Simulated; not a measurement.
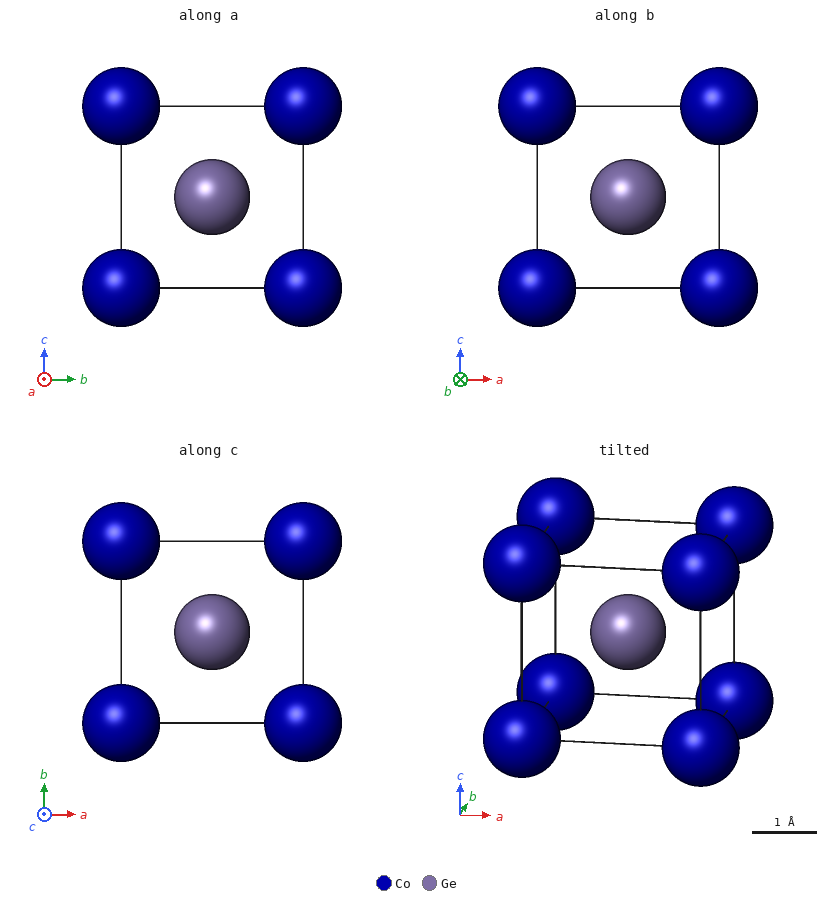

We look at a spheres-only model of the crystal along the a axis, along the b axis, along the c axis and slightly off an axis. The frame is the conventional unit cell; atoms at its boundary are shown with their periodic copies.

Lattice parameters: a = 2.883 Å, b = 2.883 Å, c = 2.883 Å, α = 90.00°, β = 90.00°, γ = 90.00°. Put a along x and b in the xy plane.

Convert the drawing into a POSCAR file.

Answer.
```
Co Ge
1.0
     2.883    0.000    0.000
     0.000    2.883    0.000
     0.000    0.000    2.883
Co Ge
1 1
Direct
  0.0000 0.0000 0.0000
  0.5000 0.5000 0.5000
```

It goes back to a structure type filled with these elements by a generator (whether the compound takes this form wasn't checked). The final geometry of a relaxation with the program, DFT PBEsol, scalar-relativistic, plane waves, PAW is shown.

The PBEsol cell relaxation behind this (2 atoms in its input) took 4.9 min of wall time on one thread of AMD EPYC (Zen 3), with a peak memory of 0.55 GiB. The host was shared, so the time is rough. The program was a development build.
